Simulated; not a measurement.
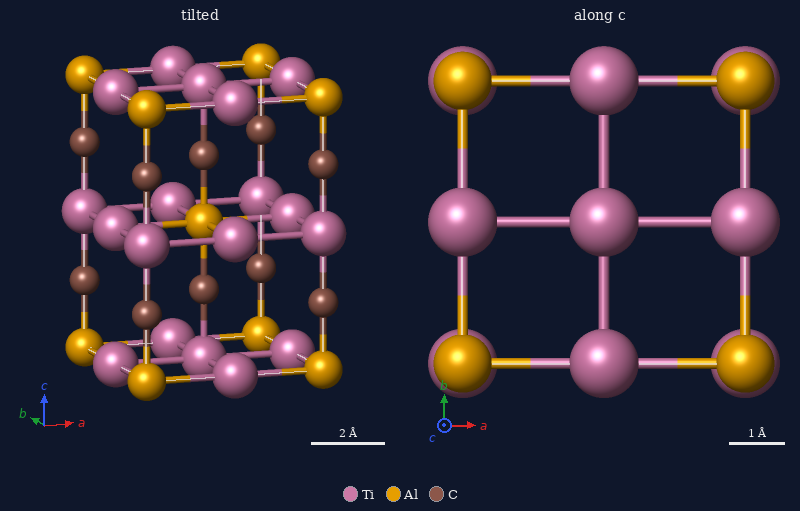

Shown here is a ball-and-stick view of the crystal, taken slightly off an axis and along the c axis. Thin lines show the conventional unit cell, with boundary atoms drawn in all their periodic places. Cell: a = 5.18 Å, b = 5.18 Å, c = 7.69 Å, α = 90.00°, β = 90.00°, γ = 90.00°.

The cell started as a random cell made by a generator, so it need not be a real form of the compound. Earlier steps of the study may have refined or changed the cell and positions. An electronic-structure calculation with the program was run on it.

Summary of the structure:

The material is Ti$_{3}$AlC$_{2}$. Space group: I4/mmm (No. 139). Lattice: body-centred tetragonal. Cell content 6 Ti, 2 Al, 4 C; Z = 2. About every Al there are four Ti and two C in a distorted octahedral arrangement (about 2.6 Å to Ti, 1.9 Å to C). C bonds to one Al and one Ti in a linear arrangement (about 1.9 Å to Al, 2.0 Å to Ti). Ti takes two kinds of site: 4c with two Ti and two Al in a square planar arrangement (about 2.6 Å to Ti, 2.6 Å to Al); 2b with four Ti and two C in a distorted octahedral arrangement (about 2.6 Å to Ti, 2.0 Å to C). The bonds build a three-dimensional framework.

The numbers come from DFT PBE, scalar-relativistic, plane waves, PAW, using E_cut = 420 eV, k-points about 0.17 Å⁻¹ apart, Gaussian smearing of 0.1 eV, no spin polarisation.

What is the electronic character?

No gap: in this calculation bands cross the Fermi level.

What does a Bader analysis give?

Ti +0.64 to +0.80 e; Al +1.14 e; C -1.61 e.

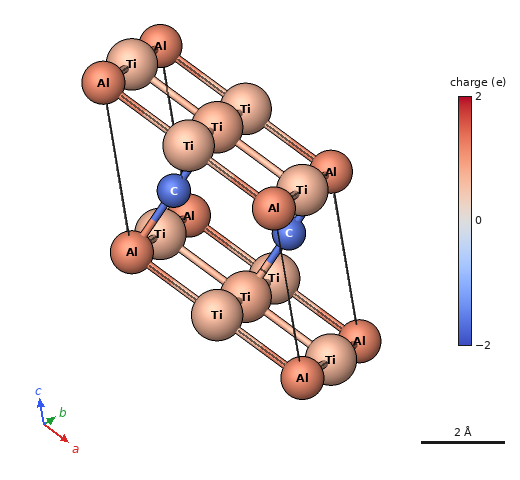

The atoms coloured by those charges. The run's cell of 6 atoms is drawn in a reduced setting, so axes and origin can differ from the first picture.

Is this the optimised geometry for these settings?

Yes. All forces vanish to within 0.01 eV/Å. The pressure is 0.0 GPa, close to zero.

The PBE single point behind this (6 atoms in its input) took 2 min of wall time on one thread of Arm Neoverse V2, with a peak memory of 0.66 GiB. Command: `dft run input.yaml --threads 1 --pin off --max-ram 2560MiB --backend cpu --events-out ev --progress --plain --runs-dir out`. The host was shared, so the time is rough. The program was a development build.
